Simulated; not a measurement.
## Run report: MgZnO$_{2}$, Wannier-function calculation

MgZnO$_{2}$ (4 atoms in the cell), computed with DFT, PBE, plane waves, PAW, no spin polarisation.

The structure was built on a prototype by a generator; it need not be a known phase. The geometry comes from this level: r2SCAN.

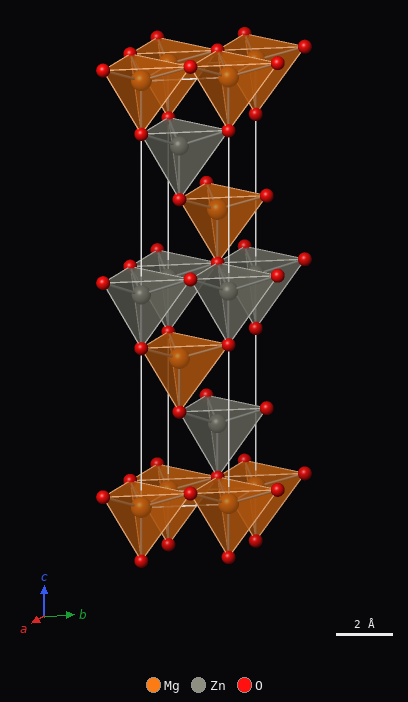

**Figure 1.** The structure as given in the input (polyhedral view of the cell 3 times as large as that of the calculation, set on its symmetry axes, seen slightly off an axis; polyhedra are completed across the faces of the cell). An atom can appear more than once, as a periodic image.

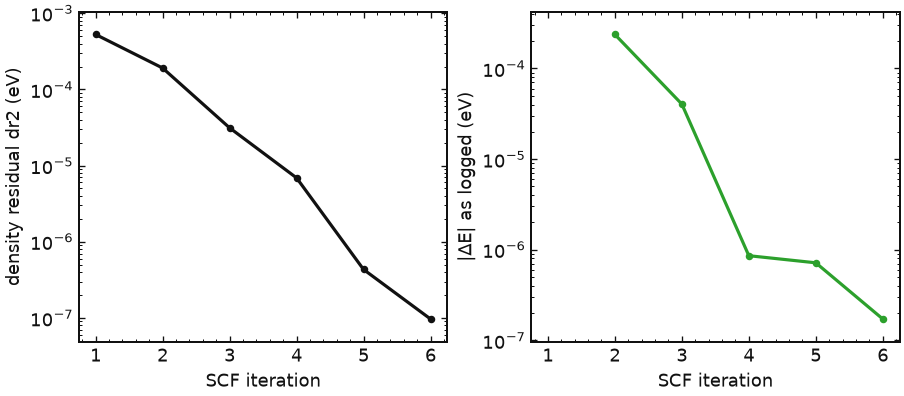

**Figure 2.** Convergence of the self-consistent field: density residual dr2 and size of the energy change against the SCF iteration. The residual falls at every step.

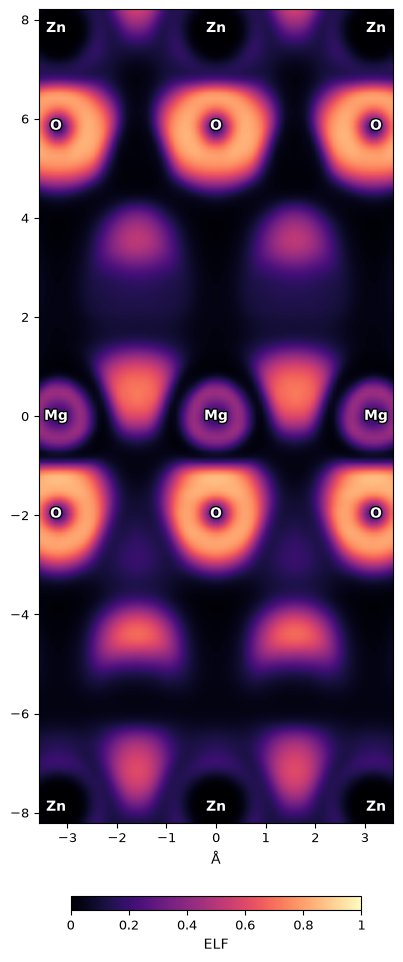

**Figure 3.** ELF on the (100) plane of the conventional cell. Mg–O (1.97 Å): the ELF is about 0.35 at the midpoint. Zn–O (1.97 Å): the ELF is about 0.25 at the midpoint. In a PAW calculation such maps are meaningful between the atoms, not at the nuclei.

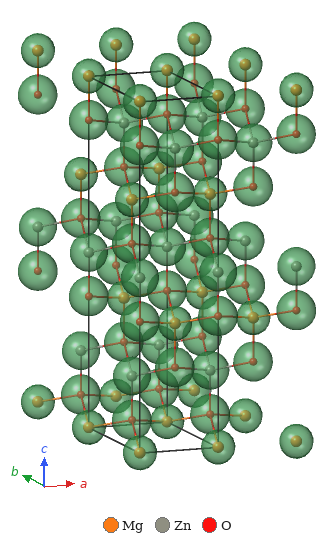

**Figure 4.** Isosurface of the valence electron density at 0.8 e/Å³ (green), seen at an oblique angle. Sticks mark near contacts. The outline is the cell set on symmetry axes. At this value the density breaks into separate islands; it holds about 75 % of the electrons treated as valence (semicore included). It is pinched off along the Mg–O (1.96 Å) and Zn–O (1.97 Å) contacts. On the grid the lowest density along these lines, outside the cores, is 0.39 e/Å³ (Mg–O, 1.96 Å) and 0.6 e/Å³ (Zn–O, 1.97 Å).

The input and output of the run follow.

**Input file**
```yaml
crystal:
  lattice:
    - [1.6137571178, 0.9317031063, 5.2363915754]
    - [-1.6137571178, 0.9317031063, 5.2363915754]
    - [0.0, -1.8634062127, 5.2363915754]
  atoms:
    - { symbol: Mg, position: [1.0012440452, 0.0012440452, 0.0012440452] }
    - { symbol: Zn, position: [0.4992153592, 0.4992153592, 0.4992153592] }
    - { symbol: O, position: [0.3738385717, 0.3738385717, 0.3738385717] }
    - { symbol: O, position: [0.8757020239, 0.8757020239, 0.8757020239] }
kpoints:
  mp_grid: { grid: [8, 8, 8] }
  band_path:
    path:
      - [[0.0, 0.0, 0.0], [-0.5, -0.5, -0.5], [-0.5, -0.1877723587066, -0.8122276412934]]
      - [[-0.1877723587066, 0.1877723587066, -0.5], [5.700377700641e-16, 4.993587771427e-16, -0.5], [0.0, 0.0, 0.0], [6.39047715192e-16, 0.3438861793533, -0.3438861793533]]
      - [[-0.3438861793533, 4.877411855165e-16, -0.6561138206467], [-0.5, 2.914706123111e-16, -0.5], [0.0, 0.0, 0.0]]
    npoints: 10
hamiltonian:
  xc: pbe
scf:
  occupations: { method: fixed }
  n_extra_bands: 6
output:
  forces: false
  stress: false
  eigenvalues: true
  wannier:
    kmesh: [3, 3, 3]
    projections: [{ species: O, l: s, shell: 2 }, { species: O, l: p, shell: 2 }]
    minimise: true
    write_hr: true
    conv_tol: 1.0e-08
    max_iter: 1000
  write_density: true
  write_potential: true
  elf: true
  volumetric_format: npy
```

**File wannier.win**
```
! dft wannier90 interface
! projections by site (counted from 0) and shell: 2 2S, 3 2S, 2 2P, 3 2P
! states of the run's bands (counted from 1): 5-6, combinations of 7-17
! their least projectability: 0.7459
num_bands = 8
num_wann  = 8
num_iter  = 2000
conv_tol = 1e-8
conv_window = 5
guiding_centres = true
ws_search_size = 3 2 2
write_hr = true

begin unit_cell_cart
Ang
       1.6137571177695407       0.9317031063342526       5.2363915754029655
      -1.6137571177695407       0.9317031063342526       5.2363915754029655
                      0.0      -1.8634062127185047        5.236391575394069
end unit_cell_cart

begin atoms_frac
Mg              1.0012440452             0.0012440452             0.0012440452
Zn              0.4992153592             0.4992153592             0.4992153592
O               0.3738385717             0.3738385717             0.3738385717
O               0.8757020239             0.8757020239             0.8757020239
end atoms_frac

mp_grid = 3 3 3
```

Launched with:
```bash
dft run input.yaml --threads 4 --pin off --max-ram 3686MiB --backend cpu --events-out ev --progress --plain --runs-dir out
```

**What the program printed**
```
basis.fft_grid_basis auto: the FFT boxes are laid along the combinations [[1, -1, 0], [0, 1, 0], [0, -1, 1]] of the cell's own vectors, 3.228, 5.558 and 3.228 Å long. The dense box has 24×40×24 points. Along the cell's own vectors, as sized, it would have 40×40×40, 2.78 times as many. Of the 6 symmetry operations that the crystal satisfies within crystal.symmetry.tolerance (time reversal apart; of a slab, those that keep its plane) the dense box along the cell's own vectors carries 6, and the one as laid loses 4 of those. basis.fft_grid_basis: typed keeps the cell's own vectors: state it where this run's energies or levels are differenced outside the engine with another run's, or held beside a run that keeps those vectors. Those combinations have planes normal to reciprocal vector 3, as the cell's own vectors have. Each planar average written beside output.write_density, output.write_potential has a row for each plane of the box: 24. The volumetric files lie along those combinations, not along the cell's own vectors: a cube or XSF file states them, and fields.json those of NumPy files.
scf.n_extra_bands = 6 over 17 filled bands (N_el = 34.0): the run solves 23 bands
Engine: dft, x86_64-unknown-linux-gnu
Pseudopotentials: kind: paw
Pseudopotential: Mg, paw, valence charge 10, recommended cutoff 420 eV (normal), Mg.paw
Pseudopotential: Zn, paw, valence charge 12, recommended cutoff 420 eV (normal), Zn.paw
Pseudopotential: O, paw, valence charge 6, recommended cutoff 420 eV (normal), O.paw
Functional definition: PBE
  parameter kappa = 0.804
  parameter beta = 0.06672455060314922
  exchange = pbe_x(kappa = kappa, mu = beta*pi^2/3)
  correlation = pbe_c(beta = beta)
Crystal: 4 atoms, lattice volume = 47.239 Å³
Basis set: ecut = 420 eV, 923 PW (Γ), FFT grids on a1−a2, a2, −a2+a3
Bands: 23, of which v1, the nominal top of the filled ones, is band 17 counted from 1 (16 counted from 0)
Symmetry: 6 space group operations
Space group: R3m (ITA 160), of the structure as read, at distance tolerance 3.6e-5 Å
k-points: 65 of 512 (time reversal used)
Non-local potential: Mg, projectors of the file, l = 0: 3, l = 1: 2, l = 2: 1
Non-local potential: Zn, projectors of the file, l = 0: 2, l = 1: 2, l = 2: 3, l = 3: 1
Non-local potential: O, projectors of the file, l = 0: 2, l = 1: 2, l = 2: 1
PAW form: soft (Blöchl's): semilocal exchange-correlation on the pseudo side does not see the compensation charge
PAW one-centre angular grid: Mg, 110 points (default); XC on 64 Gauss nodes
PAW one-centre angular grid: Zn, 590 points (default); XC on 64 Gauss nodes
PAW one-centre angular grid: O, 110 points (default); XC on 64 Gauss nodes
Initial density: superposition of atomic densities (neutral atoms: chi_scale 0, normalization atom), corrected by the library's trained network
Initial wavefunctions: pseudopotential atomic-orbital guess
Functional: x = pbe(κ = 0.804, μ = 0.2195149727645171), c = pbe(β = 0.06672455060314922)
SCF iter   1: F=—  HF=-6380.787842 eV  |F-HF|=—  |Δ(HF+E_count)|=         —  Δρ=1.25e-3  dr2=5.27e-4  ethr=1.77e-3  ⟨swp⟩=4.9  Hψ=6299  notcnv=0  defer=258
preconditioner: auto → none  [insulator: Δε(μ)=1.724 eV  Ē_g=14.817 eV  n_scr=16 (ndim 8)  ℏωp=27.5 eV  f_vac=0.014  ε∞_Penn≈4.5]
SCF iter   2: F=—  HF=-6380.787605 eV  |F-HF|=—  |Δ(HF+E_count)|=   2.37e-4  Δρ=8.08e-4  dr2=1.91e-4  ethr=1.55e-6  ⟨swp⟩=2.0  Hψ=3186  notcnv=0  defer=260
SCF iter   3: F=—  HF=-6380.787565 eV  |F-HF|=—  |Δ(HF+E_count)|=   4.04e-5  Δρ=3.29e-4  dr2=3.13e-5  ethr=5.62e-7  ⟨swp⟩=2.0  Hψ=2301  notcnv=0  defer=260
SCF iter   4: F=—  HF=-6380.787566 eV  |F-HF|=—  |Δ(HF+E_count)|=   8.59e-7  Δρ=1.50e-4  dr2=6.89e-6  ethr=9.21e-8  ⟨swp⟩=2.0  Hψ=2549  notcnv=0  defer=169
SCF iter   5: F=—  HF=-6380.787567 eV  |F-HF|=—  |Δ(HF+E_count)|=   7.17e-7  Δρ=4.67e-5  dr2=4.32e-7  ethr=2.03e-8  ⟨swp⟩=2.0  Hψ=2253  notcnv=0  defer=255
SCF iter   6: F=-6380.787567 eV  HF=-6380.787567 eV  |F-HF|=1.49e-7  |Δ(HF+E_count)|=   1.72e-7  Δρ=2.17e-5  dr2=9.66e-8  ethr=2.94e-10  ⟨swp⟩=8.1  Hψ=6235  notcnv=0
SCF 1 converged in 6 iterations: F = -6380.787567 eV  dr2 = 9.66e-8
  greatest PAW one-centre occupation: 1.000 electrons in one spin orbital (limit 2), on the Mg atom at site 0 (counted from 0), in its partial waves of l = 0
NSCF: frozen V_eff on 73 k-points
NSCF: frozen V_eff on 9 k-points
the Wannier pass solved 9 of the 27 points of its mesh, and has the states at the others by symmetry: states obtained by the crystal's operations at points that were solved too leave a residual of 3.13e-13 eV (read by the count's bands and the next), within 1.67e-5 eV
SCF converged after 6 iterations
Free energy (F): -6380.787567 eV
Harris-Foulkes:  -6380.787567 eV  (|F-HF|=1.49e-7)
Internal energy: -6380.787567 eV  (E = F + TS)
E sigma→0 (E₀):  -6380.787567 eV
Fermi energy:    6.384359 eV
--- Per-component energies (eV) ---
  E_band       = -301.576448
  E_kinetic    = 560.533394
  E_local      = -3867.788233  (includes V_loc(G=0)·N_el)
  E_nonlocal   = 810.272945
  E_hartree    = 1487.687438
  E_xc         = -314.765561
  E_vxc        = -279.120892  (∫ρ·V_xc dr)
  E_paw        = -2439.592033  (= ΣΔE_a)
  E_vpaw       = -500.844681  (= ΣTr[D̂ρ^β])
  E_aug_tail   = 0.004603  (compensation charges beyond the density's cutoff)
  E_ewald      = -2617.140119
  E_smearing   = -0.000000  (= −TS)
  E_closure    = -0.000000  (closes the sum)
  Σ components = -6380.787567   (vs F -6380.787567, Δ=0.00e0)
--- Band table (eV; the first three rows and the last of 65) ---
  k-point 0: bands = ["-66.1688", "-32.9391", "-32.9149", "-32.9149", "-11.0163", "-10.2281", "1.1711", "1.1711", "1.4013", "1.8897", "2.1707", "2.1707", "5.1399", "5.1399", "6.1387", "6.3844", "6.3844", "8.1077", "13.4410", "14.8894", "19.5890", "19.5890", "21.3766"]
  k-point 1: bands = ["-66.1685", "-32.9386", "-32.9198", "-32.9160", "-10.9288", "-10.1907", "1.1207", "1.2285", "1.4783", "1.9037", "2.1675", "2.2591", "4.7511", "5.0842", "5.6367", "6.0633", "6.2333", "9.0062", "13.9551", "14.7407", "18.5539", "19.7533", "20.6727"]
  k-point 2: bands = ["-66.1678", "-32.9376", "-32.9312", "-32.9187", "-10.7043", "-10.1056", "1.0359", "1.3652", "1.6265", "1.8809", "2.1805", "2.5914", "4.0212", "4.5527", "4.9418", "5.7624", "5.8731", "10.5071", "14.1518", "15.2408", "17.2072", "19.2818", "20.0535"]
  k-point 64: bands = ["-66.1688", "-32.9392", "-32.9149", "-32.9149", "-10.8016", "-10.4690", "1.0553", "1.1694", "1.1694", "2.1805", "2.1805", "2.6993", "4.9435", "5.1512", "5.1512", "6.3417", "6.3417", "10.1428", "11.2733", "17.8534", "17.9733", "20.2779", "20.2779"]
Wannier search: line search 1 of at most 1000: gauge-dependent spread (as the search counts it) 1.5094050 Å², largest recent change 1.6e-1 Å² and fall left 3.2e-2 Å² against conv_tol 1.0e-8 Å², 0 stops escaped
```

**File v_z.tsv**
```
# z_ang	v_es[eV]	v_tot[eV]
# format = dft-planar-average/11
# xc	pbe
# density_cutoff_ev	1680
# datasets	Mg=:simpson_from_first_knot:soft	Zn=:simpson_from_first_knot:soft	O=:simpson_from_first_knot:soft
# lattice	1.613757118	0.931703106	5.236391575
# lattice	-1.613757118	0.931703106	5.236391575
# lattice	0.000000000	-1.863406213	5.236391575
# sites	4
# site	12	1.613757118	0.931703106	5.255934499
# site	30	0.000000000	-0.000000000	7.842261304
# site	8	0.000000000	-0.000000000	5.872695442
# site	8	0.000000000	-0.000000000	13.756556102
0.000000	1.404913e0	-8.346333e0
0.231586	2.291271e0	-7.363599e0
0.463172	3.565860e0	-5.971176e0
0.694758	4.732707e0	-4.724507e0
0.926344	5.077171e0	-4.373733e0
1.157930	4.741113e0	-4.779120e0
1.389516	4.042341e0	-5.665987e0
1.621102	3.149094e0	-6.877716e0
1.852688	2.319222e0	-8.087604e0
2.084274	1.758983e0	-9.016274e0
2.315860	1.579380e0	-9.467732e0
2.547446	1.787500e0	-9.374370e0
2.779032	2.323114e0	-8.803845e0
3.010618	3.084483e0	-7.872193e0
3.242204	4.008460e0	-6.675345e0
3.473790	4.709669e0	-5.650666e0
3.705376	4.738669e0	-5.288641e0
3.936962	4.436215e0	-5.319918e0
4.168548	4.038350e0	-5.577804e0
4.400134	3.451573e0	-6.156314e0
4.631720	2.662577e0	-7.009727e0
4.863306	1.791373e0	-7.950042e0
5.094892	1.148009e0	-8.639204e0
5.326478	1.002014e0	-8.794487e0
```

**Summary**

| quantity | value |
| --- | --- |
| outcome | converged |
| space group (tolerance 0.01 Å) | R3m (160) |
| electrons treated | 34 |
| free energy | −6380.7876 eV |
| total spread of the Wannier functions | 8.184 Å² |
| Fermi energy | 6.384 eV |
| gap on the k-point mesh | 1.72 eV |
| hardware | 4 threads of Intel Xeon (Sapphire Rapids), 16 GiB of memory available, shared host |
| wall time | 1.9 s (CPU time 6.8 s) |
| peak memory | 0.47 GiB |

**Notes**

Settings chosen away from the usual ones: mesh.
